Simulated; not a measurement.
# FeF3 (Pm-3m): single point with PBE

Aim: the single point of FeF3 with PBE.

Everything below comes from runs of the program. Logs are shortened: lines on timing, memory, paths and dates and some standing lists are left out, and cuts for length are marked.

**1. The structure**

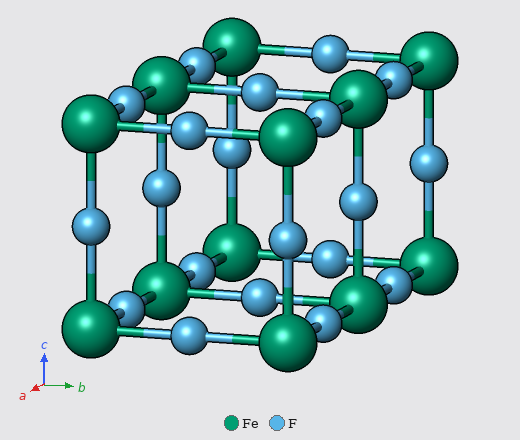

The structure, seen slightly off an axis (iron teal, fluorine blue).

The cell comes from a database or a generator and needn't be the stable form of this composition.

**2. Single point, PBE, collinear spin, ferromagnetic start**

Contents of input.yaml:

```yaml
crystal:
  lattice:
    - [3.9761597, 0.0, 0.0]
    - [0.0, 3.9761597, 0.0]
    - [0.0, 0.0, 3.9761597]
  atoms:
    - { symbol: Fe, position: [0.0, 0.0, 0.0], spin: 4.5 }
    - { symbol: F, position: [0.5, 0.0, 0.0] }
    - { symbol: F, position: [0.0, 0.0, 0.5] }
    - { symbol: F, position: [0.0, 0.5, 0.0] }
hamiltonian:
  xc: pbe
  pseudopotentials: { kind: paw }
magnetization:
  spin_polarized: true
kpoints:
  mp_grid: { grid: [7, 7, 7] }
scf:
  occupations: { method: fermi_dirac, width: 0.05 }
output:
  forces: true
  stress: true
  eigenvalues: true
```

Potentials or basis: built-in PAW.

Command:

```bash
$ dft run input.yaml --threads 2 --pin off --max-ram 5120MiB --backend cpu --events-out ev --progress --plain --runs-dir out
```

Log:

```text
Warning: where an SCF of this run starts from atoms to list the orders of its open shells, Fe (site 0, from 0) starts with 4.00 μB on its 3d shell, in the place of the 4.50 μB that the deck gives it: its open shells can hold no more by Hund's first rule. To start from spheres of the given moment, type scf.initial_density.shell_occupations: []
Warning: RAYON_NUM_THREADS=2 ignored (pool sized by the plan → 2); use --threads N
Engine: dft, aarch64-unknown-linux-gnu
Pseudopotentials: kind: paw
Pseudopotential: Fe, paw, valence charge 16, recommended cutoff 420 eV (normal), Fe.paw
Pseudopotential: F, paw, valence charge 7, recommended cutoff 420 eV (normal), F.paw
Functional definition: PBE
  parameter kappa = 0.804
  parameter beta = 0.06672455060314922
  exchange = pbe_x(kappa = kappa, mu = beta*pi^2/3)
  correlation = pbe_c(beta = beta)
Crystal: 4 atoms, lattice volume = 62.862 Å³
Basis set: ecut = 420 eV, 1237 PW (Γ), exchange–correlation on 54×54×54 points (8 copies of the dense FFT grid, shifted against one another)
Bands: 25, of which v1, the nominal top of the filled ones, is band 19 counted from 1 (18 counted from 0)
Symmetry: 48 space group operations
Space group: Pm-3m (ITA 221), of the structure as read, at distance tolerance 4.0e-5 Å
Magnetic group: BNS 221.92 (UNI 1594), of the structure as read, at distance tolerance 4.0e-5 Å
k-points: 20 of 343
Non-local potential: Fe, projectors of the file, l = 0: 3, l = 1: 2, l = 2: 3, l = 3: 1
Non-local potential: F, projectors of the file, l = 0: 2, l = 1: 2, l = 2: 1
PAW form: soft (Blöchl's): semilocal exchange-correlation on the pseudo side does not see the compensation charge
PAW one-centre angular grid: Fe, 590 points (default); XC on 64 Gauss nodes
PAW one-centre angular grid: F, 110 points (default); XC on 64 Gauss nodes
Initial density: superposition of atomic densities (chi_scale 0.1, normalization cell, long waves kept (reshape's long-wave potential 0.07 eV rms))
Starting moments: Σ|m| = 4.5 μB on 1 of 4 sites
Initial wavefunctions: pseudopotential atomic-orbital guess
Functional: x = pbe(κ = 0.804, μ = 0.2195149727645171), c = pbe(β = 0.06672455060314922)
SCF iter   1: F=—  HF=-6908.818499 eV  |F-HF|=—  |Δ(HF+E_count)|=         —  Δρ=2.07e-1 (↑8.69e-2 ↓2.07e-1)  dr2=4.71e1  dr2_m=2.54e0  M=3.283 μB ∫|m|=3.284 μB  β_m=0.30  ethr=3.10e-3  ⟨swp⟩=6.0  Hψ=4493  notcnv=0
Mixer restart at iter 1: flushing history
preconditioner: auto → none  [metal: Δε(μ)=0.053 eV  Ē_g=13.468 eV  σ=0.050 eV  W_gap=0.26  n_scr=18 (ndim 8)  ℏωp=25.2 eV  f_vac=0.281  D(μ)=4.62/eV (n_scr^D=56)  sad-step TF]
SCF iter   2: F=—  HF=-6905.622463 eV  |F-HF|=—  |Δ(HF+E_count)|=    3.20e0  Δρ=4.58e-2 (↑4.58e-2 ↓3.41e-2)  dr2=1.09e0  dr2_m=6.75e-1  M=4.453 μB ∫|m|=4.454 μB  β_m=0.30  ethr=3.10e-3  ⟨swp⟩=3.6  Hψ=2621  notcnv=0  defer=14
SCF iter   3: F=—  HF=-6905.341155 eV  |F-HF|=—  |Δ(HF+E_count)|=         —  Δρ=4.76e-2 (↑3.46e-2 ↓4.76e-2)  dr2=3.53e-1  dr2_m=7.98e-1  M=4.670 μB ∫|m|=4.672 μB  β_m=0.30  ethr=2.95e-3  ⟨swp⟩=2.4  Hψ=1728  notcnv=0  defer=18
Mixer restart at iter 3: flushing history
SCF iter   4: F=—  HF=-6905.408155 eV  |F-HF|=—  |Δ(HF+E_count)|=         —  Δρ=3.25e-2 (↑2.73e-2 ↓3.25e-2)  dr2=6.94e-2  dr2_m=4.75e-1  M=4.704 μB ∫|m|=4.707 μB  β_m=0.30  ethr=9.54e-4  ⟨swp⟩=2.6  Hψ=1889  notcnv=0  defer=19
Mixer restart at iter 4: flushing history
SCF iter   5: F=—  HF=-6905.210173 eV  |F-HF|=—  |Δ(HF+E_count)|=         —  Δρ=1.77e-2 (↑1.64e-2 ↓1.77e-2)  dr2=1.17e-1  dr2_m=1.32e-1  M=4.610 μB ∫|m|=4.614 μB  β_m=0.30  ethr=1.88e-4  ⟨swp⟩=2.2  Hψ=1813  notcnv=0  defer=19
Mixer restart at iter 5: flushing history
SCF iter   6: F=—  HF=-6905.253551 eV  |F-HF|=—  |Δ(HF+E_count)|=   4.34e-2  Δρ=2.56e-2 (↑1.70e-2 ↓2.56e-2)  dr2=5.66e-2  dr2_m=2.42e-1  M=4.814 μB ∫|m|=4.819 μB  β_m=0.65  ethr=1.88e-4  ⟨swp⟩=2.8  Hψ=1833  notcnv=0  defer=19
SCF iter   7: F=—  HF=-6905.556711 eV  |F-HF|=—  |Δ(HF+E_count)|=   3.03e-1  Δρ=2.09e-2 (↑1.51e-2 ↓2.09e-2)  dr2=5.91e-2  dr2_m=1.75e-1  M=4.949 μB ∫|m|=4.956 μB  β_m=0.22  ethr=1.53e-4  ⟨swp⟩=2.5  Hψ=2125  notcnv=0  defer=20
SCF iter   8: F=—  HF=-6905.652566 eV  |F-HF|=—  |Δ(HF+E_count)|=   9.59e-2  Δρ=1.07e-2 (↑9.87e-3 ↓1.07e-2)  dr2=6.79e-3  dr2_m=5.70e-2  M=4.954 μB ∫|m|=4.961 μB  β_m=0.57  ethr=1.53e-4  ⟨swp⟩=2.6  Hψ=1826  notcnv=0  defer=20
SCF iter   9: F=—  HF=-6905.688427 eV  |F-HF|=—  |Δ(HF+E_count)|=   3.59e-2  Δρ=1.18e-2 (↑7.08e-3 ↓1.18e-2)  dr2=3.11e-2  dr2_m=4.46e-2  M=4.996 μB ∫|m|=5.006 μB  β_m=0.50  ethr=1.83e-5  ⟨swp⟩=2.9  Hψ=2430  notcnv=0  defer=20
SCF iter  10: F=—  HF=-6905.700591 eV  |F-HF|=—  |Δ(HF+E_count)|=   1.22e-2  Δρ=5.27e-3 (↑3.57e-3 ↓5.27e-3)  dr2=5.54e-3  dr2_m=9.76e-3  M=4.994 μB ∫|m|=5.003 μB  β_m=0.75  ethr=1.83e-5  ⟨swp⟩=2.0  Hψ=1863  notcnv=0  defer=20
SCF iter  11: F=—  HF=-6905.702469 eV  |F-HF|=—  |Δ(HF+E_count)|=   1.88e-3  Δρ=9.67e-4 (↑6.12e-4 ↓9.67e-4)  dr2=1.10e-4  dr2_m=3.13e-4  M=4.993 μB ∫|m|=5.002 μB  β_m=0.86  ethr=1.50e-5  ⟨swp⟩=2.0  Hψ=1677  notcnv=0  defer=20
SCF iter  12: F=—  HF=-6905.702440 eV  |F-HF|=—  |Δ(HF+E_count)|=   2.83e-5  Δρ=1.32e-4 (↑1.32e-4 ↓1.17e-4)  dr2=5.65e-7  dr2_m=8.20e-6  M=4.993 μB ∫|m|=5.001 μB  β_m=0.87  ethr=2.99e-7  ⟨swp⟩=2.5  Hψ=1858  notcnv=0  defer=20
SCF iter  13: F=—  HF=-6905.702907 eV  |F-HF|=—  |Δ(HF+E_count)|=   4.67e-4  Δρ=5.61e-5 (↑5.61e-5 ↓5.53e-5)  dr2=2.27e-6  dr2_m=7.73e-7  M=4.993 μB ∫|m|=5.001 μB  β_m=0.70  ethr=1.53e-9  ⟨swp⟩=3.1  Hψ=2264  notcnv=0  defer=20
SCF iter  14: F=—  HF=-6905.702908 eV  |F-HF|=—  |Δ(HF+E_count)|=   8.78e-7  Δρ=2.60e-5 (↑2.24e-5 ↓2.60e-5)  dr2=5.15e-7  dr2_m=1.08e-7  M=4.993 μB ∫|m|=5.001 μB  β_m=0.85  ethr=1.53e-9  ⟨swp⟩=2.0  Hψ=1491  notcnv=0  defer=20
SCF iter  15: F=—  HF=-6905.702908 eV  |F-HF|=—  |Δ(HF+E_count)|=   4.43e-7  Δρ=4.36e-6 (↑4.36e-6 ↓3.73e-6)  dr2=1.04e-8  dr2_m=6.74e-10  M=4.993 μB ∫|m|=5.001 μB  β_m=0.83  ethr=1.39e-9  ⟨swp⟩=2.0  Hψ=1552  notcnv=0  defer=20
SCF iter  16: F=-6905.702908 eV  HF=-6905.702908 eV  |F-HF|=4.42e-9  |Δ(HF+E_count)|=   1.66e-8  Δρ=2.44e-6 (↑9.78e-7 ↓2.44e-6)  dr2=5.30e-9  dr2_m=6.35e-10  M=4.993 μB ∫|m|=5.001 μB  ethr=2.82e-11  ⟨swp⟩=3.8  Hψ=3454  notcnv=0
SCF 1 converged in 16 iterations: F = -6905.702908 eV  dr2 = 5.30e-9
SCF converged after 16 iterations
Magnetization: 4.9928 μB (20.9964 up, 16.0036 down)
Absolute magnetization: 5.0012 μB (∫|ρ↑−ρ↓|, with the PAW one-centre terms)
Spin contamination: 0.0032 ħ² per cell (⟨S²⟩ above its minimum at these occupations)
Per-site moments (μB) at R_I (Å): [(3.9894276017986994, 0.8200829381250001), (0.2121727423820388, 0.8200829381250001), (0.2121727423820378, 0.8200829381250001), (0.21217274238203782, 0.8200829381250001)]
Free energy (F): -6905.702908 eV
Harris-Foulkes:  -6905.702908 eV  (|F-HF|=4.42e-9)
Internal energy: -6905.701166 eV  (E = F + TS)
E sigma→0 (E₀):  -6905.702037 eV
Entropy (-TS):   -0.001743 eV (-0.436 meV/atom)
Fermi energy:    1.668854 eV
--- Per-component energies (eV) ---
  E_band       = -661.240730
  E_kinetic    = 945.166801
  E_local      = -5855.482681  (includes V_loc(G=0)·N_el)
  E_nonlocal   = 447.336329
  E_hartree    = 2372.670872
  E_xc         = -350.445448
  E_vxc        = -449.351279  (∫ρ·V_xc dr)
  E_paw        = -1967.645468  (= ΣΔE_a)
  E_vpaw       = -494.257112  (= ΣTr[D̂ρ^β])
  E_aug_tail   = 0.007162  (compensation charges beyond the density's cutoff)
  E_ewald      = -2497.308732
  E_smearing   = -0.001743  (= −TS)
  E_closure    = 0.000000  (closes the sum)
  Σ components = -6905.702908   (vs F -6905.702908, Δ=0.00e0)
--- Forces (eV/Å), atoms counted from 1 ---
  atom   1  Fe    -0.00000000     0.00000000    -0.00000000
  atom   2  F     -0.00000000    -0.00000000     0.00000000
  atom   3  F      0.00000000    -0.00000000     0.00000000
  atom   4  F      0.00000000     0.00000000     0.00000000
  max |Σ_I F_I| component: 2.04e-29 eV/Å
--- Stress (GPa, compression-positive) ---
       -3.934877       0.000000       0.000000
        0.000000      -3.934877       0.000000
        0.000000       0.000000      -3.934877
  P = ⅓ Tr σ = -3.9349 GPa (-39.349 kbar)
--- Band table (eV; the first three rows and the last of 40) ---
  k-point 0 ↑: bands = ["-89.6474", "-55.5988", "-55.5988", "-55.5988", "-20.9851", "-20.3703", "-20.3703", "-3.4822", "-3.4822", "-3.4822", "-2.6768", "-2.6768", "-2.6768", "-2.0660", "-2.0660", "-1.1035", "-1.1035", "-1.1035", "-1.0807", "-1.0807", "-1.0807", "6.4565", "11.7981", "16.0408", "16.0408"]
  k-point 1 ↑: bands = ["-89.6474", "-55.5991", "-55.5988", "-55.5988", "-20.9512", "-20.3787", "-20.3694", "-4.0329", "-3.4696", "-3.4696", "-2.7861", "-2.7861", "-2.6761", "-2.0658", "-1.8380", "-1.1029", "-1.0921", "-1.0921", "-0.9687", "-0.9687", "-0.8830", "6.7899", "11.8507", "14.8261", "16.0684"]
  k-point 2 ↑: bands = ["-89.6474", "-55.5997", "-55.5988", "-55.5988", "-20.8690", "-20.4028", "-20.3672", "-4.8247", "-3.4280", "-3.4280", "-3.0062", "-3.0062", "-2.6745", "-2.0653", "-1.7976", "-1.1505", "-1.0869", "-1.0869", "-0.7351", "-0.7351", "-0.3645", "7.6925", "11.5559", "14.2800", "16.1634"]
  k-point 19 ↓: bands = ["-84.5410", "-50.6168", "-50.6168", "-50.6168", "-20.0517", "-20.0187", "-20.0187", "-4.6840", "-3.5128", "-3.5128", "-2.5188", "-2.4968", "-2.4968", "-0.2129", "-0.2129", "-0.1895", "2.8209", "2.8287", "2.8287", "4.7549", "4.7549", "11.9598", "12.8828", "13.5238", "13.5238"]
```

It took 3.3 s on 2 threads of Arm Neoverse V2, shared host; peak memory 0.33 GiB.

Results:

```
Free energy            : -6905.7029 eV
Pressure               : -3.9 GPa
Band gap on the k mesh : 0.35 eV, indirect (least direct gap 1.03 eV)
Net moment             : 4.99 μB per cell
Absolute moment        : 5.00 μB per cell
Site moments           : Fe +3.99; F +0.21 μB
```

Caveat: odd divisions of the mesh miss points on the zone boundary, where band edges often lie, so the gap on the mesh can be too wide; the pressure holds a Pulay correction of +0.6 GPa for the finite cutoff; a cell with one magnetic atom can't hold antiferromagnetic order, which such compounds often take. A k mesh can miss the band edges.
